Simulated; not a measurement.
**Geometry relaxation, with input and output: TlBiS$_{2}$ (part 1 of 2)**

System: TlBiS$_{2}$ (R-3m, 4 atoms in the cell).
Method: DFT, r2SCAN, plane waves, PAW, no spin polarisation.

The structure was built on a prototype by a generator; it need not be a known phase. The geometry comes from this level: PBE. Figures and captions count atoms from 1; the log counts them from 0 in places.

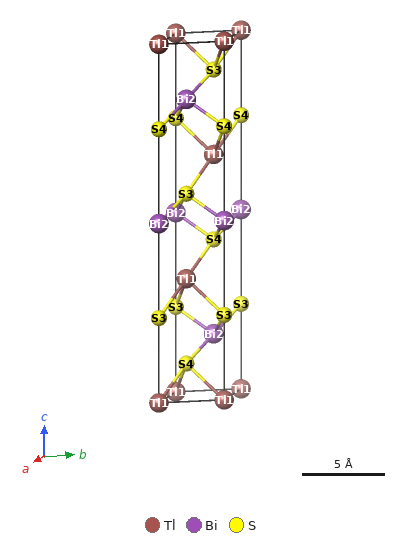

**Figure 1.** The structure as given in the input (ball-and-stick view of the cell 3 times as large as that of the calculation, set on its symmetry axes, seen slightly off an axis; atoms are numbered from 1 in the order of the input). An atom can appear more than once, as a periodic image. Near neighbours in the periodic cell (some may lie outside the picture): Tl has 6 S at 3.23 Å; Bi has 6 S at 2.87 Å; S has 3 Bi at 2.87 Å and 3 Tl at 3.23 Å.

## Summary

- outcome: converged
- space group (tolerance 0.01 Å): R-3m (166)
- electrons treated: 40
- free energy: −25683.2448 eV
- Fermi energy: 7.838 eV
- pressure: −0.02 GPa
- final volume: 109.21 Å³
- largest force (length of the vector) at the end: 0.002 eV/Å
- final cell: a = 7.791 Å, b = 7.791 Å, c = 7.791 Å, α = 30.69°, β = 30.69°, γ = 30.69°
- hardware: 2 threads of Arm Neoverse N1, 24 GiB of memory available, shared host
- wall time: 55 s (CPU time 1.8 min)
- peak memory: 0.7 GiB

Spin–orbit coupling is left out, which matters for Bi and Tl.

## Input file
```yaml
crystal:
  lattice:
    - [2.0790994711, 1.2003686393, 7.4445829199]
    - [-2.0790994711, 1.2003686393, 7.4445829199]
    - [0.0, -2.4007372786, 7.4445829199]
  atoms:
    - { symbol: Tl, position: [1.0, 0.0, 0.0] }
    - { symbol: Bi, position: [0.5, 0.5, 0.5] }
    - { symbol: S, position: [0.2368220547, 0.2368220547, 0.2368220547] }
    - { symbol: S, position: [0.7631779453, 0.7631779453, 0.7631779453] }
kpoints:
  mp_grid: { grid: [6, 6, 6] }
hamiltonian:
  xc: r2scan
scf:
  occupations: { method: fermi_dirac, width: 0.02 }
relax:
  f_tol: 0.005
  cell: {}
```

Launch command:
```bash
dft run input.yaml --threads 2 --pin off --max-ram 2211MiB --backend cpu --events-out ev --progress --plain --runs-dir out
```

## The program's output
```
basis.fft_grid_basis auto: the FFT boxes are laid along the combinations [[1, 0, -1], [0, 1, -1], [0, 0, 1]] of the cell's own vectors, 4.158, 4.158 and 7.822 Å long. The dense box has 32×32×60 points. Along the cell's own vectors, as sized, it would have 60×60×60, 3.52 times as many. Of the 12 symmetry operations that the crystal satisfies within crystal.symmetry.tolerance (time reversal apart; of a slab, those that keep its plane) the dense box along the cell's own vectors carries 12, and the one as laid loses 8 of those. basis.fft_grid_basis: typed keeps the cell's own vectors: state it where this run's energies or levels are differenced outside the engine with another run's, or held beside a run that keeps those vectors.
Engine: dft, aarch64-unknown-linux-gnu
Pseudopotentials: kind: paw
Pseudopotential: Tl, paw, valence charge 13, recommended cutoff 500 eV (meta_gga), Tl.paw
Pseudopotential: Bi, paw, valence charge 15, recommended cutoff 500 eV (meta_gga), Bi.paw
Pseudopotential: S, paw, valence charge 6, recommended cutoff 500 eV (meta_gga), S.paw
Functional definition: r2SCAN
  parameter k0 = 0.174
  parameter k1 = 0.065
  parameter a1 = 4.9479
  exchange = r2scan_x(k0 = k0, k1 = k1, a1 = a1)
  correlation = r2scan_c
Crystal: 4 atoms, lattice volume = 111.476 Å³
Basis set: ecut = 500 eV, 2859 PW (Γ), FFT grids on a1−a3, a2−a3, a3, exchange–correlation on 128×128×240 points (64 copies of the dense FFT grid, shifted against one another)
Bands: 24, of which v1, the nominal top of the filled ones, is band 20 counted from 1 (19 counted from 0)
Symmetry: 12 space group operations
Space group: R-3m (ITA 166), of the structure as read, at distance tolerance 4.8e-5 Å
k-points: 32 of 216
Non-local potential: Tl, projectors of the file, l = 0: 2, l = 1: 2, l = 2: 2, l = 3: 1
Non-local potential: Bi, projectors of the file, l = 0: 2, l = 1: 2, l = 2: 2, l = 3: 2
Non-local potential: S, projectors of the file, l = 0: 2, l = 1: 2, l = 2: 2
PAW form: soft (Blöchl's): semilocal exchange-correlation on the pseudo side does not see the compensation charge
PAW frozen core: Tl, regenerated for the run's functional (the file was generated under x = pbe(κ = 0.804, μ = 0.2195149727645171), c = pbe(β = 0.06672455060314922))
PAW frozen core: Bi, regenerated for the run's functional (the file was generated under x = pbe(κ = 0.804, μ = 0.2195149727645171), c = pbe(β = 0.06672455060314922))
PAW frozen core: S, regenerated for the run's functional (the file was generated under x = pbe(κ = 0.804, μ = 0.2195149727645171), c = pbe(β = 0.06672455060314922))
PAW one-centre angular grid: Tl, 590 points (default); XC on 160 Gauss nodes
PAW one-centre angular grid: Bi, 590 points (default); XC on 160 Gauss nodes
PAW one-centre angular grid: S, 302 points (default); XC on 160 Gauss nodes
Initial density: superposition of atomic densities (neutral atoms: chi_scale 0, normalization atom), corrected by the library's trained network
Initial wavefunctions: pseudopotential atomic-orbital guess
Functional: x = r2scan, c = r2scan; τ floored in thin density (d = 2e-4 eV/Å³)
SCF iter   1: F=—  HF=-25683.229725 eV  |F-HF|=—  |Δ(HF+E_count)|=         —  Δρ=5.58e-3  dr2=3.17e-2  dr2_τ=1.06e-2  ethr=1.77e-3  ⟨swp⟩=7.2  Hψ=3807  notcnv=0
preconditioner: auto → Resta (q_TF=auto, 2.300 Å⁻¹)  ε∞=4.3  [insulator: Δε(μ)=0.740 eV  Ē_g=10.609 eV  σ=0.020 eV  W_gap=1.00  n_scr=28 (ndim 8)  ℏωp=19.3 eV  f_vac=0.010  D(μ)=0.00/eV (n_scr^D=0)  ε∞_Penn≈4.3]
SCF iter   2: F=—  HF=-25683.237038 eV  |F-HF|=—  |Δ(HF+E_count)|=   7.31e-3  Δρ=2.56e-3  dr2=6.23e-3  dr2_τ=4.53e-4  ethr=7.93e-5  ⟨swp⟩=2.2  Hψ=1576  notcnv=0
SCF iter   3: F=—  HF=-25683.236771 eV  |F-HF|=—  |Δ(HF+E_count)|=   2.67e-4  Δρ=6.54e-4  dr2=3.50e-4  dr2_τ=2.33e-5  ethr=1.56e-5  ⟨swp⟩=2.0  Hψ=1312  notcnv=0
SCF iter   4: F=—  HF=-25683.236863 eV  |F-HF|=—  |Δ(HF+E_count)|=   9.20e-5  Δρ=1.47e-4  dr2=4.04e-5  dr2_τ=3.47e-6  ethr=8.75e-7  ⟨swp⟩=2.5  Hψ=1124  notcnv=0
SCF iter   5: F=—  HF=-25683.236868 eV  |F-HF|=—  |Δ(HF+E_count)|=   4.54e-6  Δρ=3.80e-5  dr2=1.62e-6  dr2_τ=6.21e-8  ethr=1.01e-7  ⟨swp⟩=2.0  Hψ=1055  notcnv=0
SCF iter   6: F=-25683.236869 eV  HF=-25683.236869 eV  |F-HF|=1.51e-8  |Δ(HF+E_count)|=   1.09e-6  Δρ=7.98e-6  dr2=9.17e-8  dr2_τ=3.15e-9  ethr=2.50e-10  ⟨swp⟩=4.0  Hψ=3679  notcnv=0
SCF 1 converged in 6 iterations: F = -25683.236869 eV  dr2 = 9.17e-8
  greatest PAW one-centre occupation: 0.989 electrons in one spin orbital (limit 2), on the Bi atom at site 1 (counted from 0), in its partial waves of l = 2
relax step   1: F+E_penalty+E_count = -25683.23686879 eV  Δ(F+E_penalty+E_count) = +0.000e0 eV  max|allowed force component| = 6.967e-2 eV/Å  Δτ_max = 0.0000 Å  P = -1.078 GPa  Ω = 111.476 Å³  (6 SCF iters, dr2 threshold 1.00e-7 eV, accepted)
Crystal: 4 atoms, lattice volume = 108.303 Å³
Basis set: ecut = 500 eV, 2763 PW (Γ), FFT grids on a1−a3, a2−a3, a3, exchange–correlation on 128×128×240 points (64 copies of the dense FFT grid, shifted against one another)
Initial density: handed on by an earlier stage of this run
Initial wavefunctions: those handed on with the density
iter 1 solved again at ethr=5.82e-6 eV; its pass at ethr=3.10e-3 eV (dr2=2.33e-3 eV) is discarded
SCF iter   1: F=—  HF=-25683.202951 eV  |F-HF|=—  |Δ(HF+E_count)|=         —  Δρ=9.04e-4  dr2=2.22e-3  dr2_τ=1.44e-2  ethr=5.82e-6  ⟨swp⟩=2.1  Hψ=4777  notcnv=0
preconditioner: auto → Resta (q_TF=auto, 2.311 Å⁻¹)  ε∞=4.4  [insulator: Δε(μ)=0.724 eV  Ē_g=10.674 eV  σ=0.020 eV  W_gap=1.00  n_scr=28 (ndim 8)  ℏωp=19.5 eV  f_vac=0.008  D(μ)=0.00/eV (n_scr^D=0)  ε∞_Penn≈4.4]
SCF iter   2: F=—  HF=-25683.240602 eV  |F-HF|=—  |Δ(HF+E_count)|=   3.77e-2  Δρ=6.51e-4  dr2=1.17e-3  dr2_τ=2.38e-5  ethr=5.54e-6  ⟨swp⟩=3.0  Hψ=1681  notcnv=0
SCF iter   3: F=—  HF=-25683.240480 eV  |F-HF|=—  |Δ(HF+E_count)|=   1.22e-4  Δρ=2.96e-4  dr2=1.62e-4  dr2_τ=7.50e-6  ethr=2.92e-6  ⟨swp⟩=2.0  Hψ=940  notcnv=0
SCF iter   4: F=—  HF=-25683.240501 eV  |F-HF|=—  |Δ(HF+E_count)|=   2.08e-5  Δρ=9.23e-5  dr2=1.25e-5  dr2_τ=3.70e-7  ethr=4.05e-7  ⟨swp⟩=3.0  Hψ=1384  notcnv=0
SCF iter   5: F=—  HF=-25683.240504 eV  |F-HF|=—  |Δ(HF+E_count)|=   3.02e-6  Δρ=3.98e-5  dr2=3.35e-6  dr2_τ=5.80e-8  ethr=3.14e-8  ⟨swp⟩=2.8  Hψ=1213  notcnv=0
SCF iter   6: F=—  HF=-25683.240504 eV  |F-HF|=—  |Δ(HF+E_count)|=   2.30e-7  Δρ=1.54e-5  dr2=4.63e-7  dr2_τ=1.37e-8  ethr=8.38e-9  ⟨swp⟩=2.1  Hψ=1036  notcnv=0
SCF iter   7: F=-25683.240504 eV  HF=-25683.240504 eV  |F-HF|=1.85e-8  |Δ(HF+E_count)|=   2.06e-8  Δρ=4.82e-6  dr2=4.43e-8  dr2_τ=8.65e-10  ethr=1.00e-9  ⟨swp⟩=4.8  Hψ=2710  notcnv=0
SCF 2 converged in 7 iterations: F = -25683.240504 eV  dr2 = 4.43e-8
relax step   2: F+E_penalty+E_count = -25683.24050395 eV  Δ(F+E_penalty+E_count) = -3.635e-3 eV  max|allowed force component| = 1.629e-1 eV/Å  Δτ_max = 0.0144 Å  P = +0.706 GPa  Ω = 108.303 Å³  energy of the carried Pulay correction = +3.708e-4 eV  (7 SCF iters, dr2 threshold 4.00e-7 eV, accepted)
Crystal: 4 atoms, lattice volume = 109.081 Å³
Basis set: ecut = 500 eV, 2793 PW (Γ), FFT grids on a1−a3, a2−a3, a3, exchange–correlation on 128×128×240 points (64 copies of the dense FFT grid, shifted against one another)
iter 1 solved again at ethr=1.25e-6 eV; its pass at ethr=3.10e-3 eV (dr2=4.98e-4 eV) is discarded
SCF iter   1: F=—  HF=-25683.241576 eV  |F-HF|=—  |Δ(HF+E_count)|=         —  Δρ=6.06e-4  dr2=4.05e-4  dr2_τ=3.86e-3  ethr=1.25e-6  ⟨swp⟩=2.8  Hψ=4564  notcnv=0
preconditioner: auto → Resta (q_TF=auto, 2.308 Å⁻¹)  ε∞=4.4  [insulator: Δε(μ)=0.714 eV  Ē_g=10.603 eV  σ=0.020 eV  W_gap=1.00  n_scr=28 (ndim 8)  ℏωp=19.5 eV  f_vac=0.010  D(μ)=0.00/eV (n_scr^D=0)  ε∞_Penn≈4.4]
SCF iter   2: F=—  HF=-25683.244945 eV  |F-HF|=—  |Δ(HF+E_count)|=   3.37e-3  Δρ=3.45e-4  dr2=1.81e-4  dr2_τ=2.62e-6  ethr=1.01e-6  ⟨swp⟩=2.0  Hψ=1536  notcnv=0
SCF iter   3: F=—  HF=-25683.244936 eV  |F-HF|=—  |Δ(HF+E_count)|=   8.99e-6  Δρ=1.29e-4  dr2=2.45e-5  dr2_τ=2.17e-6  ethr=4.53e-7  ⟨swp⟩=2.0  Hψ=1149  notcnv=0
SCF iter   4: F=—  HF=-25683.244940 eV  |F-HF|=—  |Δ(HF+E_count)|=   3.69e-6  Δρ=4.43e-5  dr2=2.80e-6  dr2_τ=6.70e-8  ethr=6.12e-8  ⟨swp⟩=2.2  Hψ=1397  notcnv=0
SCF iter   5: F=-25683.244941 eV  HF=-25683.244941 eV  |F-HF|=1.10e-7  |Δ(HF+E_count)|=   1.16e-6  Δρ=1.31e-5  dr2=3.55e-7  dr2_τ=6.62e-9  ethr=1.00e-9  ⟨swp⟩=4.0  Hψ=3486  notcnv=0
SCF 3 converged in 5 iterations: F = -25683.244941 eV  dr2 = 3.55e-7
relax step   3: F+E_penalty+E_count = -25683.24494106 eV  Δ(F+E_penalty+E_count) = -4.437e-3 eV  max|allowed force component| = 2.466e-2 eV/Å  Δτ_max = 0.0211 Å  P = -0.007 GPa  Ω = 109.081 Å³  energy of the carried Pulay correction = +2.788e-4 eV  (5 SCF iters, dr2 threshold 4.00e-7 eV, accepted)
Crystal: 4 atoms, lattice volume = 109.208 Å³
iter 1 solved again at ethr=1.00e-7 eV; its pass at ethr=3.10e-3 eV (dr2=4.00e-5 eV) is discarded
SCF iter   1: F=—  HF=-25683.244850 eV  |F-HF|=—  |Δ(HF+E_count)|=         —  Δρ=1.44e-4  dr2=3.05e-5  dr2_τ=1.99e-4  ethr=1.00e-7  ⟨swp⟩=3.0  Hψ=4969  notcnv=0
preconditioner: auto → Resta (q_TF=auto, 2.308 Å⁻¹)  ε∞=4.4  [insulator: Δε(μ)=0.714 eV  Ē_g=10.605 eV  σ=0.020 eV  W_gap=1.00  n_scr=28 (ndim 8)  ℏωp=19.5 eV  f_vac=0.010  D(μ)=0.00/eV (n_scr^D=0)  ε∞_Penn≈4.4]
SCF iter   2: F=—  HF=-25683.245091 eV  |F-HF|=—  |Δ(HF+E_count)|=   2.41e-4  Δρ=7.79e-5  dr2=1.08e-5  dr2_τ=2.61e-7  ethr=7.62e-8  ⟨swp⟩=2.0  Hψ=1354  notcnv=0
SCF iter   3: F=—  HF=-25683.245090 eV  |F-HF|=—  |Δ(HF+E_count)|=   1.26e-6  Δρ=2.64e-5  dr2=1.20e-6  dr2_τ=9.53e-8  ethr=2.70e-8  ⟨swp⟩=2.0  Hψ=1194  notcnv=0
SCF iter   4: F=—  HF=-25683.245090 eV  |F-HF|=—  |Δ(HF+E_count)|=   3.73e-7  Δρ=1.06e-5  dr2=8.91e-8  dr2_τ=4.03e-9  ethr=3.00e-9  ⟨swp⟩=2.0  Hψ=1226  notcnv=0
SCF iter   5: F=-25683.245091 eV  HF=-25683.245091 eV  |F-HF|=5.41e-9  |Δ(HF+E_count)|=   1.24e-7  Δρ=3.30e-6  dr2=9.97e-9  dr2_τ=4.00e-10  ethr=9.50e-11  ⟨swp⟩=5.0  Hψ=3225  notcnv=0
SCF 4 converged in 5 iterations: F = -25683.245091 eV  dr2 = 9.97e-9
```
